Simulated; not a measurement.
# TaN/BP/HfB2: conductance for both polarities, part 4 of 6

Both polarities of the barrier in TaN/BP/HfB2, relaxed and compared. The lower electrode is TaN rock salt(111), the upper one HfB2 AlB2(0001); the barrier is BP zinc blende(111) (whole bilayers). In the first transport cell, after relaxation, the nearest pair of electrode and barrier is Ta–P at 2.54 Å, along the normal, at the lower face and Hf–B at 2.43 Å, along the normal, at the upper one. All share a net of side 3.171 Å, which strains the lower electrode by +1.5 %, the upper one by +0.7 % and the barrier by -1.4 %, against typed lattice constants near PBE's. The first steps treat the bulk electrodes alone.

PBE DFT, plane waves, PAW files (the session's first sound run).

So far, transmission at the Fermi level (a spin, zone mean): step 5 (T(E) of the junction, polarity P face on the lower electrode, gap between the …) 0.00339; step 6 (conductance on a fine mesh, polarity P face on the lower electrode, gap between …) 0.00939. Also channels of the lower lead: step 5 1.88; step 6 1.85.

### Step 7. Relaxing the interfaces, box 38.3 Å, polarity B face on the lower electrode

This step: PBE DFT, plane waves, PAW files.

System of this step: TaN/BP/HfB2. The cell holds 18 atoms: 2 N, 2 Ta, 8 B, 4 P and 2 Hf. Its edges and angles: a = 3.171 Å, b = 3.171 Å, c = 38.325 Å, α = 90.0°, β = 90.0°, γ = 120.0°. Vacuum lies along c.

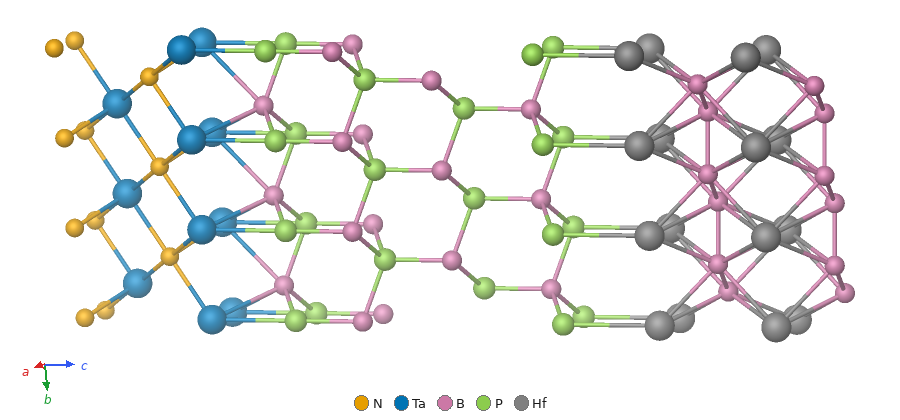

The cell of this step (nitrogen orange, tantalum blue, boron pink, phosphorus green, hafnium grey). Bonds to atoms that aren't drawn are left out. 1×3×1 cells are drawn. Some periodic images of atoms are drawn too.

The new interface needs a relaxation of its own, since bond lengths at the faces set the dipole and the overlap. A short slab in vacuum serves: only the barrier and the layers next to it are taken over, and later cells can add or drop layers in the barrier's middle. The dipole correction removes the field that unlike faces would set up across the vacuum.

Contents of input.yaml:

```yaml
crystal:
  lattice:
    - [3.171, 0.0, 0.0]
    - [-1.5855, 2.7461665554, 0.0]
    - [0.0, 0.0, 38.3249912325]
  atoms:
    - { symbol: "N", position: [0.0, 0.0, 0.2087410784] }
    - { symbol: Ta, position: [0.33333333, 0.66666667, 0.2416938904] }
    - { symbol: "N", position: [0.66666667, 0.33333333, 0.2746467024] }
    - { symbol: Ta, position: [0.0, 0.0, 0.3075995144] }
    - { symbol: B, position: [0.33333333, 0.66666667, 0.35540214] }
    - { symbol: P, position: [0.0, 0.0, 0.3727108646] }
    - { symbol: B, position: [0.0, 0.0, 0.4246370383] }
    - { symbol: P, position: [0.66666667, 0.33333333, 0.4419457629] }
    - { symbol: B, position: [0.66666667, 0.33333333, 0.4938719367] }
    - { symbol: P, position: [0.33333333, 0.66666667, 0.5111806613] }
    - { symbol: B, position: [0.33333333, 0.66666667, 0.563106835] }
    - { symbol: P, position: [0.0, 0.0, 0.5804155596] }
    - { symbol: Hf, position: [0.0, 0.0, 0.6553014215] }
    - { symbol: B, position: [0.33333333, 0.66666667, 0.7006205882] }
    - { symbol: B, position: [0.66666667, 0.33333333, 0.7006205882] }
    - { symbol: Hf, position: [0.0, 0.0, 0.7459397549] }
    - { symbol: B, position: [0.33333333, 0.66666667, 0.7912589216] }
    - { symbol: B, position: [0.66666667, 0.33333333, 0.7912589216] }
kpoints:
  mp_grid: { grid: [8, 8, 1] }
scf:
  occupations: { method: fermi_dirac, width: 0.1 }
  max_iter: 150
hamiltonian:
  xc: pbe
efield:
  axis: 3
  dipole_correction: true
relax:
  f_tol: 0.04
  max_steps: 90
output:
  forces: true
```

Started as:

```console
> dft run input.yaml --threads 4 --pin off --max-ram 12288MiB --backend cpu --events-out ev --progress --plain --runs-dir out
```

Numbers of over 12 decimals in the logs are rounded to 6 here.

The log of the run:

```text
[...]
Crystal: 18 atoms, lattice volume = 333.738 Å³
Basis set: ecut = 420 eV, 6537 PW (Γ), exchange–correlation on 48×48×540 points (8 copies of the dense FFT grid, shifted against one another)
Bands: 84, of which v1, the nominal top of the filled ones, is band 66 counted from 1 (65 counted from 0)
Symmetry: 6 space group operations
[...]
k-points: 10 of 64 (time reversal used)
[...]
SCF iter   1: F=—  HF=-56352.846665 eV  |F-HF|=—  |Δ(HF+E_count)|=         —  Δρ=1.02e-2  dr2=2.99e1  ethr=1.77e-3  p=0.074 e·Å  D=4.01e-2 V/Å  ΔV_dip=-1.54 eV  dr2_dipole=3.05e1  V_vac-E_F(+/−)=5.58/7.10 eV  ⟨swp⟩=8.7  Hψ=4359  notcnv=0  defer=13
[...]
SCF iter  11: F=-56352.418203 eV  HF=-56352.418214 eV  |F-HF|=1.09e-5  |Δ(HF+E_count)|=   8.61e-7  Δρ=4.77e-6  dr2=5.28e-6  ethr=2.28e-8  p=0.053 e·Å  D=2.88e-2 V/Å  ΔV_dip=-1.11 eV  dr2_dipole=5.76e-6  V_vac-E_F(+/−)=6.22/7.33 eV  ⟨swp⟩=2.2  Hψ=2290  notcnv=0
SCF 1 converged in 11 iterations: F = -56352.418203 eV  dr2 = 5.28e-6
[...]
relax step   1: F+E_penalty+E_count = -56352.41820332 eV  Δ(F+E_penalty+E_count) = +0.000e0 eV  max|allowed force component| = 4.939e0 eV/Å  Δτ_max = 0.0000 Å  (11 SCF iters, dr2 threshold 4.00e-5 eV, accepted)
[...]
SCF iter   6: F=-56353.555914 eV  HF=-56353.555932 eV  |F-HF|=1.76e-5  |Δ(HF+E_count)|=   2.08e-5  Δρ=4.73e-5  dr2=2.98e-5  ethr=7.58e-8  p=-0.019 e·Å  D=-1.01e-2 V/Å  ΔV_dip=0.39 eV  dr2_dipole=1.75e-7  V_vac-E_F(+/−)=6.10/5.72 eV  ⟨swp⟩=3.7  Hψ=3574  notcnv=0
SCF 2 converged in 6 iterations: F = -56353.555914 eV  dr2 = 2.98e-5
[...]
relax step   2: F+E_penalty+E_count = -56353.55591443 eV  Δ(F+E_penalty+E_count) = -1.138e0 eV  max|allowed force component| = 1.222e0 eV/Å  Δτ_max = 0.1914 Å  (6 SCF iters, dr2 threshold 1.00e-4 eV, accepted)
SCF iter   1: F=—  HF=-56354.001432 eV  |F-HF|=—  |Δ(HF+E_count)|=         —  Δρ=1.60e-2  dr2=9.51e0  ethr=3.10e-3  p=-0.019 e·Å  D=-1.01e-2 V/Å  ΔV_dip=0.39 eV  dr2_dipole=1.60e0  V_vac-E_F(+/−)=6.15/5.76 eV  ⟨swp⟩=5.2  Hψ=2642  notcnv=0  defer=24
[...]
SCF iter   7: F=-56353.677332 eV  HF=-56353.677400 eV  |F-HF|=6.83e-5  |Δ(HF+E_count)|=   5.77e-6  Δρ=7.93e-5  dr2=6.15e-5  ethr=7.07e-8  p=-0.032 e·Å  D=-1.76e-2 V/Å  ΔV_dip=0.68 eV  dr2_dipole=2.99e-5  V_vac-E_F(+/−)=6.01/5.34 eV  ⟨swp⟩=4.0  Hψ=3764  notcnv=0
SCF 3 converged in 7 iterations: F = -56353.677332 eV  dr2 = 6.15e-5
relax step   3: F+E_penalty+E_count = -56353.67733195 eV  Δ(F+E_penalty+E_count) = -1.214e-1 eV  max|allowed force component| = 4.343e-1 eV/Å  Δτ_max = 0.1913 Å  (7 SCF iters, dr2 threshold 9.34e-5 eV, accepted)
[...]
relax step   4: F+E_penalty+E_count = -56353.69590892 eV  Δ(F+E_penalty+E_count) = -1.858e-2 eV  max|allowed force component| = 1.123e-1 eV/Å  Δτ_max = 0.0477 Å  (6 SCF iters, dr2 threshold 1.18e-5 eV, accepted)
[...]
relax step   5: F+E_penalty+E_count = -56353.69678048 eV  Δ(F+E_penalty+E_count) = -8.716e-4 eV  max|allowed force component| = 5.371e-2 eV/Å  Δτ_max = 0.0076 Å  (7 SCF iters, accepted)
SCF iter   1: F=—  HF=-56353.697085 eV  |F-HF|=—  |Δ(HF+E_count)|=         —  Δρ=1.22e-4  dr2=4.17e-4  ethr=1.45e-6  p=-0.033 e·Å  D=-1.79e-2 V/Å  ΔV_dip=0.69 eV  dr2_dipole=2.48e-4  V_vac-E_F(+/−)=6.02/5.34 eV  ⟨swp⟩=2.0  Hψ=1518  notcnv=0  defer=29
[...]
SCF iter   5: F=-56353.696909 eV  HF=-56353.696909 eV  |F-HF|=5.57e-9  |Δ(HF+E_count)|=   1.65e-8  Δρ=1.31e-6  dr2=1.61e-8  ethr=7.58e-11  p=-0.033 e·Å  D=-1.80e-2 V/Å  ΔV_dip=0.69 eV  dr2_dipole=1.02e-8  V_vac-E_F(+/−)=6.02/5.33 eV  ⟨swp⟩=5.7  Hψ=3251  notcnv=0
SCF 6 converged in 5 iterations: F = -56353.696909 eV  dr2 = 1.61e-8
relax step   6: F+E_penalty+E_count = -56353.69690918 eV  Δ(F+E_penalty+E_count) = -1.287e-4 eV  max|allowed force component| = 3.335e-3 eV/Å  Δτ_max = 0.0025 Å  (5 SCF iters, accepted)
SCF converged after 5 iterations
Free energy (F): -56353.696909 eV
[...]
Internal energy: -56353.517501 eV  (E = F + TS)
E sigma→0 (E₀):  -56353.607205 eV
Entropy (-TS):   -0.179408 eV (-9.967 meV/atom)
Fermi energy:    6.661211 eV
Dipole field:    D = -0.017936 V/Å  (p = -0.033081 e·Å, saw-weighted, corrected)
Work function:   Φ+ = 6.0220 eV   Φ− = 5.3346 eV
[...]
--- Forces (eV/Å), atoms counted from 1 ---
  atom   1  N      0.00000000     0.00000000    -0.00121446
  atom   2  Ta     0.00000000     0.00000000     0.00127210
  atom   3  N     -0.00000000    -0.00000000     0.00333298
  atom   4  Ta     0.00000000     0.00000000    -0.00135770
  atom   5  B      0.00000000     0.00000000    -0.00081977
  atom   6  P     -0.00000000    -0.00000000    -0.00089892
  atom   7  B      0.00000000     0.00000000    -0.00012738
  atom   8  P      0.00000000    -0.00000000    -0.00064787
  atom   9  B      0.00000000     0.00000000     0.00019766
  atom  10  P      0.00000000    -0.00000000     0.00079438
  atom  11  B      0.00000000     0.00000000     0.00001210
  atom  12  P     -0.00000000    -0.00000000    -0.00038801
  atom  13  Hf    -0.00000000    -0.00000000    -0.00004305
  atom  14  B     -0.00000000    -0.00000000    -0.00003893
  atom  15  B      0.00000000     0.00000000     0.00031162
  atom  16  Hf     0.00000000     0.00000000    -0.00013682
  atom  17  B     -0.00000000    -0.00000000     0.00002166
  atom  18  B      0.00000000     0.00000000    -0.00029726
  max |Σ_I F_I| component: 2.77e-5 eV/Å
--- Relaxed structure (6 steps of the walk, 6 accepted, 0 SCFs on fresh bases) ---
  F+E_penalty+E_count = -56353.69690918 eV   max|allowed force component| = 3.335e-3 eV/Å
  atoms:
    - { symbol: N, position: [2.7212812520676166e-17, -1.80468350671464e-17, 0.218296] }
    - { symbol: Ta, position: [0.333333, 0.666667, 0.241176] }
    - { symbol: N, position: [0.666667, 0.333333, 0.275828] }
    - { symbol: Ta, position: [1.6311351148535796e-17, -1.80468350671464e-17, 0.309030] }
    - { symbol: B, position: [0.333333, 0.666667, 0.355097] }
    - { symbol: P, position: [1.800374793171033e-17, -1.8046835067146403e-17, 0.375403] }
    - { symbol: B, position: [1.7421929882577027e-17, -1.80468350671464e-17, 0.426895] }
    - { symbol: P, position: [0.666667, 0.333333, 0.444135] }
    - { symbol: B, position: [0.666667, 0.333333, 0.495487] }
    - { symbol: P, position: [0.333333, 0.666667, 0.512943] }
    - { symbol: B, position: [0.333333, 0.666667, 0.564225] }
    - { symbol: P, position: [1.66268592588364e-17, -1.8046835067146403e-17, 0.582081] }
    - { symbol: Hf, position: [9.732130057100803e-18, -1.8046835067146415e-17, 0.651829] }
    - { symbol: B, position: [0.333333, 0.666667, 0.696905] }
    - { symbol: B, position: [0.666667, 0.333333, 0.696971] }
    - { symbol: Hf, position: [1.100926794989431e-17, -1.8046835067146418e-17, 0.743419] }
    - { symbol: B, position: [0.333333, 0.666667, 0.785604] }
    - { symbol: B, position: [0.666667, 0.333333, 0.785629] }
```

Elapsed: 39 s, on 4 threads of Arm Neoverse V1, shared host; peak memory 1 GiB.

Step by step:

```
step  energy less that of the first step (eV)  largest force component (eV/Å)
   1                                   0.0000                          4.9388
   2                                  -1.1377                          1.2224
   3                                  -1.2591                          0.4343
   4                                  -1.2777                          0.1123
   5                                  -1.2786                          0.0537
   6                                  -1.2787                          0.0033
```

The run keeps the 6 symmetry operations that it works with, so distortions that break them were not tested.

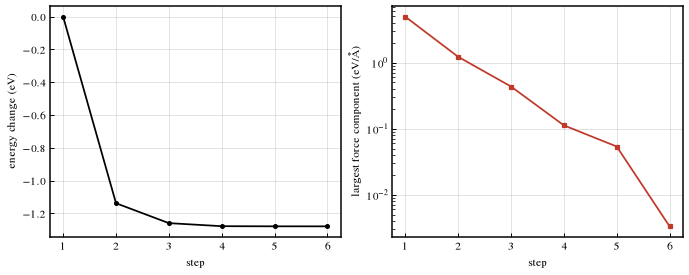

Energy and largest force along the relaxation.

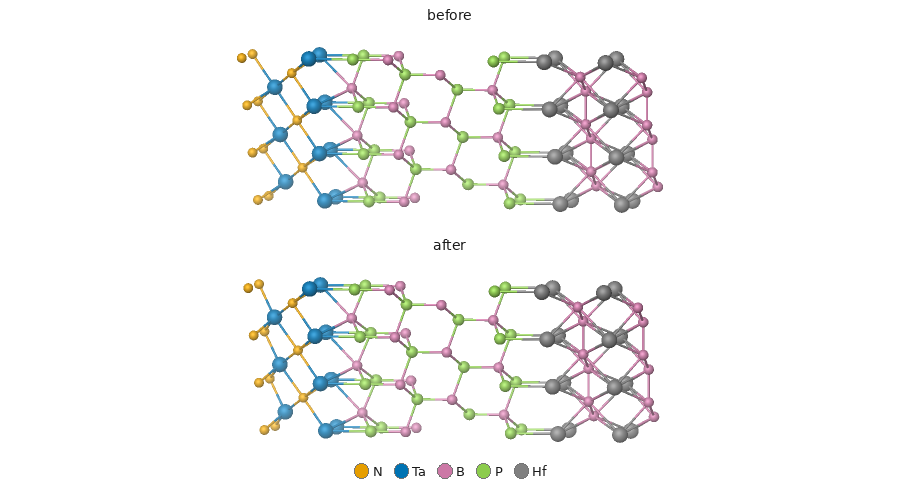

Before and after, at one scale. Bonds to atoms that aren't drawn are left out.

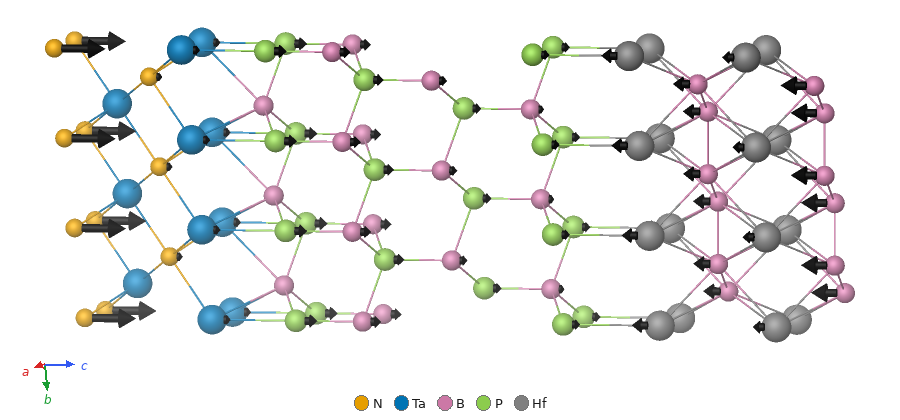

Displacements in the relaxation, exaggerated; the longest in the cell stands for 0.37 Å. Bonds to atoms that aren't drawn are left out. 1×3×1 cells are drawn. Some periodic images of atoms are drawn too.

The atoms that moved most (Å):

```
atom     dx     dy      dz  length
  N1  0.000  0.000   0.366   0.366
 B17  0.000  0.000  -0.217   0.217
 B18  0.000  0.000  -0.216   0.216
 B14  0.000  0.000  -0.142   0.142
 B15  0.000  0.000  -0.140   0.140
Hf13  0.000  0.000  -0.133   0.133
  P6  0.000  0.000   0.103   0.103
Hf16  0.000  0.000  -0.097   0.097
```

Final coordinates:

```cif
data_structure
_symmetry_space_group_name_H-M 'P 1'
_symmetry_Int_Tables_number 1
_cell_length_a 3.1710
_cell_length_b 3.1710
_cell_length_c 38.3250
_cell_angle_alpha 90.000
_cell_angle_beta 90.000
_cell_angle_gamma 120.000
_cell_volume 333.74
loop_
_atom_site_label
_atom_site_type_symbol
_atom_site_fract_x
_atom_site_fract_y
_atom_site_fract_z
_atom_site_occupancy
N1 N 0.00000 0.00000 0.21830 1
Ta2 Ta 0.33333 0.66667 0.24118 1
N3 N 0.66667 0.33333 0.27583 1
Ta4 Ta 0.00000 0.00000 0.30903 1
B5 B 0.33333 0.66667 0.35510 1
P6 P 0.00000 0.00000 0.37540 1
B7 B 0.00000 0.00000 0.42690 1
P8 P 0.66667 0.33333 0.44413 1
B9 B 0.66667 0.33333 0.49549 1
P10 P 0.33333 0.66667 0.51294 1
B11 B 0.33333 0.66667 0.56422 1
P12 P 0.00000 0.00000 0.58208 1
Hf13 Hf 0.00000 0.00000 0.65183 1
B14 B 0.33333 0.66667 0.69691 1
B15 B 0.66667 0.33333 0.69697 1
Hf16 Hf 0.00000 0.00000 0.74342 1
B17 B 0.33333 0.66667 0.78560 1
B18 B 0.66667 0.33333 0.78563 1
```

Numbers from this step:

* free energy: -56353.6969 eV
* Fermi energy: 6.661 eV
* work function, upper face: 6.022 eV
* work function, lower face: 5.335 eV
* dipole moment: -0.03308 e·Å
* dipole field: -0.01794 V/Å

The largest force component on a free atom ends at 0.0033 eV/Å. The work functions of the outer faces are 5.33 and 6.02 eV.

(Part 4 of 6 ends here.)

[Logs are printed without paths, hosts, clocks, repeated set-up lines and the standing remarks that a program may print on its own settings, such as how far it seeks lower states.]

[Hosts, paths, dates, database ids (printed as entryN), source tags and the programs' standing remarks are cut or masked in the printed files.]
